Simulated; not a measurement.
Given this structure, the input geometry of an electronic-structure calculation (not necessarily at equilibrium); the starting structure was generated, so it need not be a known form of this composition, written in its standard cell:

```cif
data_structure
_symmetry_space_group_name_H-M 'P 1'
_symmetry_Int_Tables_number 1
_cell_length_a 2.4099
_cell_length_b 2.4099
_cell_length_c 2.4099
_cell_angle_alpha 90.000
_cell_angle_beta 90.000
_cell_angle_gamma 90.000
_cell_volume 14.00
loop_
_atom_site_label
_atom_site_type_symbol
_atom_site_fract_x
_atom_site_fract_y
_atom_site_fract_z
_atom_site_occupancy
Fe1 Fe 0.00000 0.00000 0.00000 1
```

Predict the [111] zone-axis pattern (200 kV, kinematic, B = 0.5 Å²).

Answer. The spots form a hexagonal net with both shortest vectors at d = 1.70 Å, 60.0° apart. They are -1 1 0 and -1 0 1. The pattern has symmetry 6mm. No reflection of this zone is absent.

Strongest reflections with d > 0.80 Å, one of each family (|F|² from tabulated Gaussian fits of the electron scattering factors, times a small damping for the curvature of the Ewald sphere):

```tsv
hkl	d (Å)	I (strongest = 100)
1 0 -1	1.704	100
2 -1 -1	0.984	24
2 0 -2	0.852	15
```

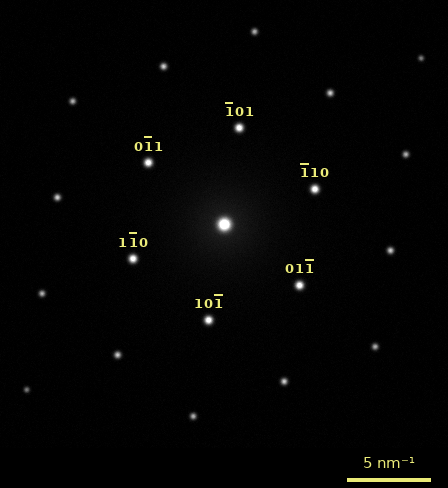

Calculated pattern, seen from the source side with [111] pointing towards the source.

Run time: the calculation behind this (2 atoms in its input) took 7.6 s on 2 threads (processor not recorded). The program was a development build.
